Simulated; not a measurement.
Single-point calculation, with input and output: Al₃N₄ (part 2 of 2)

The same run, continued: Al₃N₄ (R-3m, 7 atoms in the cell); DFT PBE, scalar-relativistic, plane waves, PAW, spin-polarised; cutoff 420 eV, 6×6×6 k-mesh, Gaussian smearing of 0.1 eV, collinear spins. The structure was made by swapping elements on the sites of another compound; it need not be a known phase. It belongs to a series of runs on one base structure; here: anti-Sn4As3 type (R-3m, No. 166).

Geometry of the input (Å; fractional positions):
```
1.5588  0.9000  9.1621
-1.5588  0.9000  9.1621
0.0000  -1.7999  9.1621
Al 0.0000  0.0000  0.0000
Al 0.5714  0.5714  0.5714
Al 0.4286  0.4286  0.4286
N  0.8571  0.8571  0.8571
N  0.1429  0.1429  0.1429
N  0.7143  0.7143  0.7143
N  0.2857  0.2857  0.2857
```

Output, continued
```
SCF iter   1: F=—  HF=-3149.241393 eV  |F-HF|=—  |Δ(HF+E_count)|=         —  Δρ=7.59e-2 (↑3.26e-2 ↓7.59e-2)  dr2=1.41e1  dr2_m=8.86e-1  M=1.445 μB ∫|m|=1.734 μB  β_m=0.30  ethr=3.10e-3  ⟨swp⟩=6.4  Hψ=7862  notcnv=0  defer=3
preconditioner: auto → none  [metal: Δε(μ)=0.015 eV  Ē_g=11.988 eV  σ=0.100 eV  W_gap=0.08  n_scr=6 (ndim 8)  ℏωp=22.8 eV  f_vac=0.000  D(μ)=3.41/eV (n_scr^D=38)  sad-step TF]
SCF iter   2: F=—  HF=-3147.809010 eV  |F-HF|=—  |Δ(HF+E_count)|=    1.43e0  Δρ=4.43e-2 (↑2.22e-2 ↓4.43e-2)  dr2=5.19e0  dr2_m=4.63e-1  M=1.437 μB ∫|m|=1.668 μB  β_m=0.30  ethr=3.10e-3  ⟨swp⟩=2.1  Hψ=3272  notcnv=0  defer=230
SCF iter   3: F=—  HF=-3147.079461 eV  |F-HF|=—  |Δ(HF+E_count)|=   7.30e-1  Δρ=2.87e-2 (↑2.87e-2 ↓1.85e-2)  dr2=1.02e0  dr2_m=2.00e-1  M=1.626 μB ∫|m|=1.788 μB  β_m=0.30  ethr=3.10e-3  ⟨swp⟩=2.8  Hψ=3257  notcnv=0  defer=237
SCF iter   4: F=—  HF=-3147.056034 eV  |F-HF|=—  |Δ(HF+E_count)|=   2.34e-2  Δρ=1.75e-2 (↑1.75e-2 ↓1.64e-2)  dr2=4.80e-1  dr2_m=1.50e-1  M=1.411 μB ∫|m|=1.547 μB  β_m=0.30  ethr=3.10e-3  ⟨swp⟩=2.1  Hψ=2421  notcnv=0  defer=240
SCF iter   5: F=—  HF=-3147.022888 eV  |F-HF|=—  |Δ(HF+E_count)|=   3.31e-2  Δρ=1.21e-2 (↑1.21e-2 ↓9.33e-3)  dr2=2.50e-2  dr2_m=7.46e-2  M=1.438 μB ∫|m|=1.537 μB  β_m=0.30  ethr=1.66e-3  ⟨swp⟩=2.3  Hψ=2015  notcnv=0  defer=246
SCF iter   6: F=—  HF=-3147.043549 eV  |F-HF|=—  |Δ(HF+E_count)|=   2.07e-2  Δρ=8.57e-3 (↑8.57e-3 ↓8.06e-3)  dr2=2.58e-3  dr2_m=4.80e-2  M=1.379 μB ∫|m|=1.456 μB  β_m=0.30  ethr=8.63e-5  ⟨swp⟩=1.9  Hψ=2391  notcnv=0  defer=234
SCF iter   7: F=—  HF=-3147.057381 eV  |F-HF|=—  |Δ(HF+E_count)|=   1.38e-2  Δρ=6.58e-3 (↑6.58e-3 ↓6.58e-3)  dr2=1.49e-4  dr2_m=3.05e-2  M=1.340 μB ∫|m|=1.398 μB  β_m=0.30  ethr=8.88e-6  ⟨swp⟩=2.0  Hψ=2099  notcnv=0  defer=234
Mixer restart at iter 7: flushing history
spin-set hold released at iteration 7 (site moments contracting): the magnetisation degrees of freedom join the quasi-Newton model from the next iteration; the mixer history was flushed
SCF iter   8: F=—  HF=-3147.066248 eV  |F-HF|=—  |Δ(HF+E_count)|=   8.87e-3  Δρ=5.42e-3 (↑5.42e-3 ↓5.38e-3)  dr2=7.44e-5  dr2_m=2.06e-2  M=1.300 μB ∫|m|=1.344 μB  β_m=0.50  ethr=5.14e-7  ⟨swp⟩=2.0  Hψ=2245  notcnv=0  defer=234
SCF iter   9: F=—  HF=-3147.084609 eV  |F-HF|=—  |Δ(HF+E_count)|=   1.84e-2  Δρ=2.70e-3 (↑2.70e-3 ↓2.35e-3)  dr2=2.29e-3  dr2_m=4.42e-3  M=1.132 μB ∫|m|=1.145 μB  β_m=0.82  ethr=2.57e-7  ⟨swp⟩=3.0  Hψ=3070  notcnv=0  defer=234
SCF iter  10: F=—  HF=-3147.098142 eV  |F-HF|=—  |Δ(HF+E_count)|=   1.35e-2  Δρ=3.09e-3 (↑1.77e-3 ↓3.09e-3)  dr2=7.35e-2  dr2_m=5.40e-4  M=1.056 μB ∫|m|=1.061 μB  β_m=0.43  ethr=2.57e-7  ⟨swp⟩=3.4  Hψ=3511  notcnv=0  defer=234  recentre
SCF iter  11: F=—  HF=-3147.091187 eV  |F-HF|=—  |Δ(HF+E_count)|=   6.96e-3  Δρ=2.05e-3 (↑2.05e-3 ↓1.41e-3)  dr2=1.09e-3  dr2_m=2.05e-3  M=0.940 μB ∫|m|=0.946 μB  β_m=0.49  ethr=2.57e-7  ⟨swp⟩=3.1  Hψ=3546  notcnv=0  defer=236
SCF iter  12: F=—  HF=-3147.098517 eV  |F-HF|=—  |Δ(HF+E_count)|=   7.33e-3  Δρ=2.53e-3 (↑2.53e-3 ↓2.42e-3)  dr2=7.65e-4  dr2_m=3.97e-3  M=0.635 μB ∫|m|=0.640 μB  β_m=0.75  ethr=2.57e-7  ⟨swp⟩=3.0  Hψ=3070  notcnv=0  defer=236
SCF iter  13: F=—  HF=-3147.105571 eV  |F-HF|=—  |Δ(HF+E_count)|=   7.05e-3  Δρ=2.96e-3 (↑2.96e-3 ↓2.69e-3)  dr2=1.35e-3  dr2_m=5.03e-3  M=0.438 μB ∫|m|=0.443 μB  β_m=0.18  ethr=2.57e-7  ⟨swp⟩=3.0  Hψ=2807  notcnv=0  defer=236
SCF iter  14: F=—  HF=-3147.110481 eV  |F-HF|=—  |Δ(HF+E_count)|=   4.91e-3  Δρ=2.79e-3 (↑2.79e-3 ↓2.36e-3)  dr2=2.74e-4  dr2_m=4.64e-3  M=0.333 μB ∫|m|=0.339 μB  β_m=0.58  ethr=2.57e-7  ⟨swp⟩=3.2  Hψ=2908  notcnv=0  defer=236
SCF iter  15: F=—  HF=-3147.096603 eV  |F-HF|=—  |Δ(HF+E_count)|=   1.39e-2  Δρ=2.38e-3 (↑2.38e-3 ↓1.92e-3)  dr2=9.20e-4  dr2_m=3.20e-3  M=0.721 μB ∫|m|=0.726 μB  β_m=0.97  ethr=2.57e-7  ⟨swp⟩=3.0  Hψ=3209  notcnv=0  defer=236
SCF iter  16: F=—  HF=-3147.114438 eV  |F-HF|=—  |Δ(HF+E_count)|=   1.78e-2  Δρ=2.87e-3 (↑2.87e-3 ↓2.69e-3)  dr2=3.62e-3  dr2_m=4.23e-3  M=0.259 μB ∫|m|=0.263 μB  β_m=0.34  ethr=2.57e-7  ⟨swp⟩=3.1  Hψ=3616  notcnv=0  defer=234
SCF iter  17: F=—  HF=-3147.121222 eV  |F-HF|=—  |Δ(HF+E_count)|=   6.78e-3  Δρ=1.97e-3 (↑1.97e-3 ↓1.37e-3)  dr2=3.90e-3  dr2_m=1.37e-3  M=0.057 μB ∫|m|=0.064 μB  β_m=0.85  ethr=2.57e-7  ⟨swp⟩=3.1  Hψ=3323  notcnv=0  defer=215
SCF iter  18: F=—  HF=-3147.103420 eV  |F-HF|=—  |Δ(HF+E_count)|=   1.78e-2  Δρ=3.25e-3 (↑3.25e-3 ↓2.29e-3)  dr2=2.98e-3  dr2_m=5.29e-3  M=0.507 μB ∫|m|=0.514 μB  β_m=0.93  ethr=2.57e-7  ⟨swp⟩=3.6  Hψ=3701  notcnv=0  defer=215
SCF iter  19: F=—  HF=-3147.099064 eV  |F-HF|=—  |Δ(HF+E_count)|=   4.36e-3  Δρ=2.77e-3 (↑2.77e-3 ↓2.16e-3)  dr2=1.26e-3  dr2_m=4.20e-3  M=0.630 μB ∫|m|=0.636 μB  β_m=0.36  ethr=2.57e-7  ⟨swp⟩=2.3  Hψ=2819  notcnv=0  defer=215
SCF iter  20: F=—  HF=-3147.106863 eV  |F-HF|=—  |Δ(HF+E_count)|=   7.80e-3  Δρ=3.12e-3 (↑3.12e-3 ↓2.65e-3)  dr2=1.02e-3  dr2_m=5.73e-3  M=0.409 μB ∫|m|=0.416 μB  β_m=0.92  ethr=2.57e-7  ⟨swp⟩=3.1  Hψ=2853  notcnv=0  defer=215
SCF iter  21: F=—  HF=-3147.110838 eV  |F-HF|=—  |Δ(HF+E_count)|=   3.97e-3  Δρ=3.18e-3 (↑3.18e-3 ↓2.53e-3)  dr2=1.60e-3  dr2_m=5.31e-3  M=0.326 μB ∫|m|=0.333 μB  β_m=0.96  ethr=2.57e-7  ⟨swp⟩=2.6  Hψ=2430  notcnv=0  defer=215
SCF iter  22: F=—  HF=-3147.110692 eV  |F-HF|=—  |Δ(HF+E_count)|=   1.46e-4  Δρ=3.12e-3 (↑3.12e-3 ↓2.56e-3)  dr2=1.57e-3  dr2_m=5.21e-3  M=0.330 μB ∫|m|=0.336 μB  β_m=0.06  ethr=2.57e-7  ⟨swp⟩=2.1  Hψ=2158  notcnv=0  defer=215
SCF iter  23: F=—  HF=-3147.112680 eV  |F-HF|=—  |Δ(HF+E_count)|=   1.99e-3  Δρ=2.86e-3 (↑2.86e-3 ↓2.32e-3)  dr2=5.70e-4  dr2_m=4.51e-3  M=0.287 μB ∫|m|=0.293 μB  β_m=0.53  ethr=2.57e-7  ⟨swp⟩=2.2  Hψ=2280  notcnv=0  defer=215
SCF iter  24: F=—  HF=-3147.120716 eV  |F-HF|=—  |Δ(HF+E_count)|=   8.04e-3  Δρ=1.54e-3 (↑1.54e-3 ↓1.08e-3)  dr2=5.57e-4  dr2_m=1.06e-3  M=0.101 μB ∫|m|=0.105 μB  β_m=0.46  ethr=2.57e-7  ⟨swp⟩=3.0  Hψ=2996  notcnv=0  defer=215
SCF iter  25: F=—  HF=-3147.121803 eV  |F-HF|=—  |Δ(HF+E_count)|=   1.09e-3  Δρ=1.08e-3 (↑1.08e-3 ↓7.42e-4)  dr2=8.25e-4  dr2_m=3.27e-4  M=-0.065 μB ∫|m|=0.066 μB  β_m=0.48  ethr=2.57e-7  ⟨swp⟩=3.0  Hψ=3160  notcnv=0  defer=215
SCF iter  26: F=—  HF=-3147.122211 eV  |F-HF|=—  |Δ(HF+E_count)|=   4.09e-4  Δρ=3.10e-4 (↑3.10e-4 ↓2.37e-4)  dr2=3.28e-5  dr2_m=3.65e-5  M=-0.020 μB ∫|m|=0.021 μB  β_m=0.60  ethr=2.57e-7  ⟨swp⟩=2.1  Hψ=2551  notcnv=0  defer=211
SCF iter  27: F=—  HF=-3147.122272 eV  |F-HF|=—  |Δ(HF+E_count)|=   6.09e-5  Δρ=7.33e-5 (↑7.33e-5 ↓4.34e-5)  dr2=8.21e-6  dr2_m=2.00e-6  M=-0.004 μB ∫|m|=0.004 μB  β_m=0.54  ethr=1.13e-7  ⟨swp⟩=2.0  Hψ=2262  notcnv=0  defer=211
SCF iter  28: F=—  HF=-3147.122275 eV  |F-HF|=—  |Δ(HF+E_count)|=   2.75e-6  Δρ=3.40e-5 (↑3.07e-5 ↓3.40e-5)  dr2=2.88e-6  dr2_m=3.39e-7  M=0.001 μB ∫|m|=0.001 μB  β_m=0.53  ethr=2.83e-8  ⟨swp⟩=2.2  Hψ=2183  notcnv=0  defer=211
SCF iter  29: F=—  HF=-3147.122275 eV  |F-HF|=—  |Δ(HF+E_count)|=   8.18e-8  Δρ=1.53e-5 (↑1.53e-5 ↓1.47e-5)  dr2=3.77e-7  dr2_m=1.19e-7  M=0.000 μB ∫|m|=0.001 μB  β_m=0.63  ethr=9.95e-9  ⟨swp⟩=1.9  Hψ=1700  notcnv=0  defer=211
iter 30 did not close the SCF: its close was put off for a magnetic moment that had not settled (scf_convergence_deferred on its scf_iter line)
SCF iter  30: F=-3147.122275 eV  HF=-3147.122275 eV  |F-HF|=1.99e-8  |Δ(HF+E_count)|=   9.79e-8  Δρ=7.77e-6 (↑7.41e-6 ↓7.77e-6)  dr2=1.11e-8  dr2_m=3.56e-8  M=-0.000 μB ∫|m|=0.001 μB  β_m=0.81  ethr=3.45e-10  ⟨swp⟩=8.7  Hψ=8224  notcnv=0
iter 31 did not close the SCF: its close was put off for a magnetic moment that had not settled (scf_convergence_deferred on its scf_iter line)
SCF iter  31: F=-3147.122275 eV  HF=-3147.122275 eV  |F-HF|=8.99e-9  |Δ(HF+E_count)|=   5.07e-8  Δρ=3.55e-6 (↑3.55e-6 ↓7.26e-7)  dr2=1.25e-8  dr2_m=2.02e-9  M=0.000 μB ∫|m|=0.000 μB  β_m=0.72  ethr=3.82e-11  ⟨swp⟩=1.9  Hψ=4336  notcnv=0
iter 32 did not close the SCF: its close was put off for a magnetic moment that had not settled (scf_convergence_deferred on its scf_iter line)
SCF iter  32: F=-3147.122275 eV  HF=-3147.122275 eV  |F-HF|=1.27e-11  |Δ(HF+E_count)|=   1.48e-9  Δρ=1.10e-6 (↑1.02e-6 ↓1.10e-6)  dr2=6.56e-10  dr2_m=7.11e-10  M=0.000 μB ∫|m|=0.000 μB  β_m=0.80  ethr=3.82e-11  ⟨swp⟩=1.6  Hψ=3810  notcnv=0
iter 33 did not close the SCF: its close was put off for a magnetic moment that had not settled (scf_convergence_deferred on its scf_iter line)
SCF iter  33: F=-3147.122275 eV  HF=-3147.122275 eV  |F-HF|=1.55e-11  |Δ(HF+E_count)|=  7.40e-10  Δρ=5.30e-7 (↑5.30e-7 ↓3.83e-7)  dr2=1.35e-10  dr2_m=1.22e-10  M=0.000 μB ∫|m|=0.000 μB  β_m=0.88  ethr=2.26e-12  ⟨swp⟩=1.0  Hψ=4014  notcnv=0
SCF iter  34: F=-3147.122275 eV  HF=-3147.122275 eV  |F-HF|=5.09e-11  |Δ(HF+E_count)|=  1.54e-10  Δρ=1.30e-7 (↑1.02e-7 ↓1.30e-7)  dr2=6.03e-11  dr2_m=5.25e-12  M=0.000 μB ∫|m|=0.000 μB  ethr=1.00e-12  ⟨swp⟩=1.0  Hψ=4013  notcnv=0
WARN: the starting moments were not kept: the SCF closed with an absolute magnetisation of 2.7e-6 μB, where they sum to 4 μB in size (4 sites). That is at most 0.1 of that sum. Measured as dr2_m measures the in/out step, that magnetisation stands 3.6e-12 eV from none, at or under the dr2_threshold of 1.0e-7 eV: it is no larger than a step whose dr2_m would equal this threshold. The system may hold no moment; this SCF shows only that its start led to no more than that. To try another start: raise the starting moments (crystal.atoms[].spin, magnetization.per_species, magnetization.initial_magnetization, or on a non-collinear deck that types none of these the spinor_matrix: blocks that start its atoms; where the total moment is fixed, keep their sum and leave initial_magnetization as it is; typed ones take the place of any that the run laid by itself, positive ones on a crystal's lanthanoids without a Hubbard term where scf.initial_density.shell_occupations: [] is typed) or, if the notice of its spin-set hold's release reads "site moments contracting" or "site moments show no strong build", lengthen the hold (scf.mixing.spin_hold: { on: { confirm: 4 } }). Each may lead to a state that holds a moment. A second SCF, from the converged charge density, with the starting moments and any scf.initial_density.shell_occupations laid on it anew, would have followed, and was not run: the deck does not ask for one (magnetization.retry_lost_moments is false, the default). To let it run, set magnetization.retry_lost_moments: true and run the deck again, where that key's refused combinations let it; where memory then withholds it, that run's warning says so.
SCF 1 converged in 34 iterations: F = -3147.122275 eV  dr2 = 6.03e-11
  greatest PAW one-centre occupation: 0.824 electrons in one spin orbital (limit 2), on the N atom at site 4 (counted from 0), in its partial waves of l = 0
```

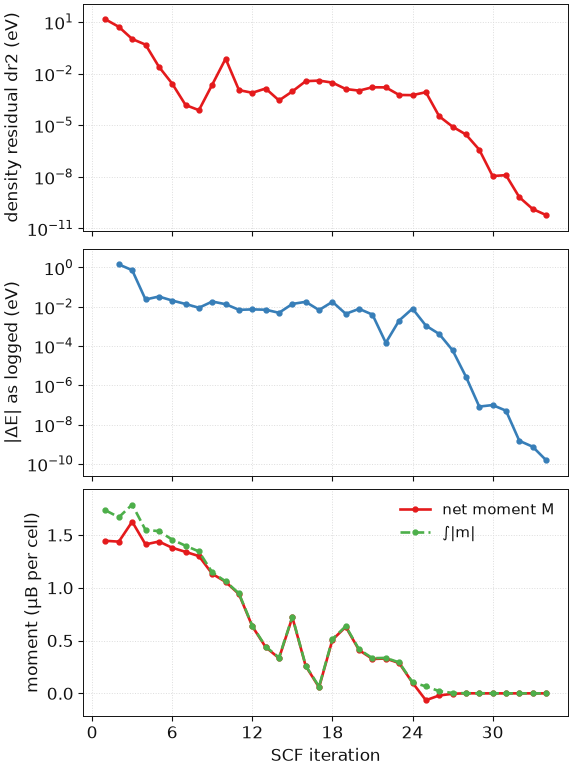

Figure 1. Convergence of the self-consistent field: density residual dr2, size of the energy change and magnetic moment against the SCF iteration. The residual falls unevenly and jumps up by a factor of two or more 4 times on the way down. The net moment goes from 1.4 to 0.0 μB per cell, and ∫|m| falls to zero.

```
SCF converged after 34 iterations
Magnetization: 0.0000 μB (14.5000 up, 14.5000 down)
Absolute magnetization: 0.0000 μB (∫|ρ↑−ρ↓|, with the PAW one-centre terms)
Spin contamination: 0.0000 ħ² per cell (⟨S²⟩ above its minimum at these occupations)
Per-site moments (μB) at R_I (Å): [(1.8774561567771406e-8, 0.9181108147123537), (3.6418977461639785e-8, 0.9181108147123537), (3.641897745712236e-8, 0.9181108147123533), (3.045297322922792e-7, 0.9174443168998792), (3.0452973224611916e-7, 0.9174443168998792), (2.949781695406041e-8, 0.9181108147123533), (2.949781691198113e-8, 0.9181108147123537)]
Free energy (F): -3147.122275 eV
Harris-Foulkes:  -3147.122275 eV  (|F-HF|=5.09e-11)
Internal energy: -3147.111422 eV  (E = F + TS)
E sigma→0 (E₀):  -3147.116849 eV
Entropy (-TS):   -0.010853 eV (-1.550 meV/atom)
Fermi energy:    7.596763 eV
--- Per-component energies (eV) ---
  E_band       = 40.112468
  E_kinetic    = 565.959578
  E_local      = -788.100067  (includes V_loc(G=0)·N_el)
  E_nonlocal   = 208.143967
  E_hartree    = 259.533460
  E_xc         = -353.289850
  E_vxc        = -384.420765  (∫ρ·V_xc dr)
  E_paw        = -1904.816370  (= ΣΔE_a)
  E_vpaw       = -80.537476  (= ΣTr[D̂ρ^β])
  E_aug_tail   = 0.000341  (compensation charges beyond the density's cutoff)
  E_ewald      = -1134.542482
  E_smearing   = -0.010853  (= −TS)
  E_closure    = 0.000000  (closes the sum)
  Σ components = -3147.122275   (vs F -3147.122275, Δ=0.00e0)
--- Forces (eV/Å), atoms counted from 1 ---
  atom   1  Al    -0.00000000    -0.00000000     0.00000000
  atom   2  Al     0.00000000    -0.00000000    -0.21132384
  atom   3  Al     0.00000000     0.00000000     0.21132384
  atom   4  N      0.00000000     0.00000000     2.08223585
  atom   5  N      0.00000000    -0.00000000    -2.08223585
  atom   6  N      0.00000000    -0.00000000    -0.22777654
  atom   7  N      0.00000000     0.00000000     0.22777654
  max |Σ_I F_I| component: 3.33e-16 eV/Å
--- Stress (GPa, compression-positive) ---
      -28.090517       0.000000       0.000000
        0.000000     -28.090517      -0.000000
        0.000000      -0.000000     -38.174773
  P = ⅓ Tr σ = -31.4519 GPa (-314.519 kbar)
--- Band table (eV; the first three rows and the last of 64) ---
  k-point 0 ↑: bands = ["-8.5590", "-7.6602", "-7.2762", "-4.7140", "0.5937", "3.6592", "4.6296", "6.1778", "6.1778", "6.4859", "6.4859", "6.6206", "6.6206", "7.6329", "7.9539", "7.9539", "9.8593", "11.3591", "13.1302", "14.4001", "15.9076", "16.4776", "16.4776", "17.3002"]
  k-point 1 ↑: bands = ["-8.1843", "-7.3606", "-6.9508", "-4.6250", "1.0250", "3.1310", "3.9967", "4.6538", "5.6097", "5.7426", "5.7569", "5.9719", "6.4839", "6.9555", "8.0391", "8.1193", "11.1861", "12.2962", "13.5654", "14.1312", "15.0057", "15.6762", "15.9877", "16.5942"]
  k-point 2 ↑: bands = ["-7.1814", "-6.5959", "-6.2020", "-4.6399", "1.5353", "1.7483", "2.4782", "2.8683", "4.2773", "5.1221", "5.1285", "5.2795", "6.0660", "6.7684", "7.7564", "7.9980", "10.8921", "11.9661", "13.3351", "13.7792", "14.2748", "15.3473", "15.6619", "16.5537"]
  k-point 31 ↓: bands = ["-8.3387", "-8.1979", "-6.8173", "-4.9289", "1.1605", "2.4384", "6.2127", "6.2547", "6.2547", "6.3244", "6.3244", "6.5164", "6.7116", "6.7116", "7.9471", "7.9471", "10.3382", "11.2501", "12.8577", "14.5848", "15.7607", "16.3821", "16.3821", "17.4476"]
--- Löwdin populations: 7 sites ---
  site symbol       q [e]    m [muB]
     0     Al      2.0374     0.0000
     1     Al      2.0779     0.0000
     2     Al      2.0779     0.0000
     3      N      5.4076     0.0000
     4      N      5.4076     0.0000
     5      N      5.8905     0.0000
     6      N      5.8905     0.0000
  spilling = 0.007262 (of n_electrons = 29.000000)
```

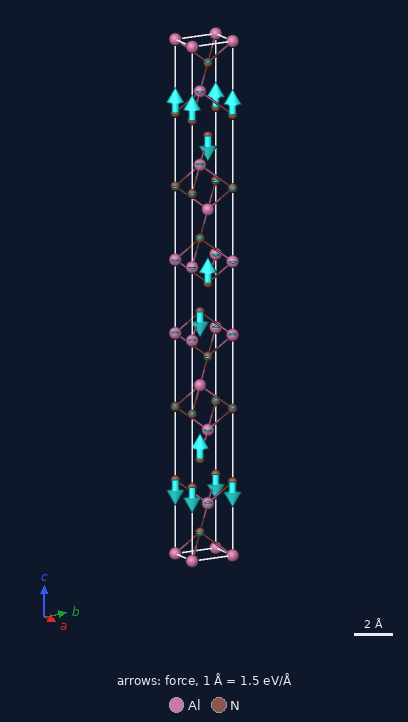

Figure 2. Forces on the atoms as teal arrows (ball-and-stick view of the cell 3 times as large as that of the calculation, set on its symmetry axes, seen slightly off an axis). The largest act on N4, N5 (2.08 eV/Å). Atoms are counted from 1 in the order of the input and aren't labelled in the picture. The geometry is not a stationary point of this energy.

Results in brief

```tsv
quantity	value
outcome	converged
space group (tolerance 0.01 Å)	R-3m (166)
electrons treated	29
free energy	−3147.1223 eV
Fermi energy	7.597 eV
gap on the k-point mesh	none (metallic)
net moment of the cell	0.00 μB
integrated absolute moment	0.00 μB
pressure	−31.45 GPa
largest force (length of the vector)	2.082 eV/Å
wall time	22 s
peak memory	0.37 GiB
```

Remarks

The program warns: starting moments were lost or changed. The cell is under a tension of 31 GPa at this level, so it is not at its volume of zero pressure.

Hardware: one thread of Arm Neoverse V2. The host was shared with other jobs. The program was a development build.
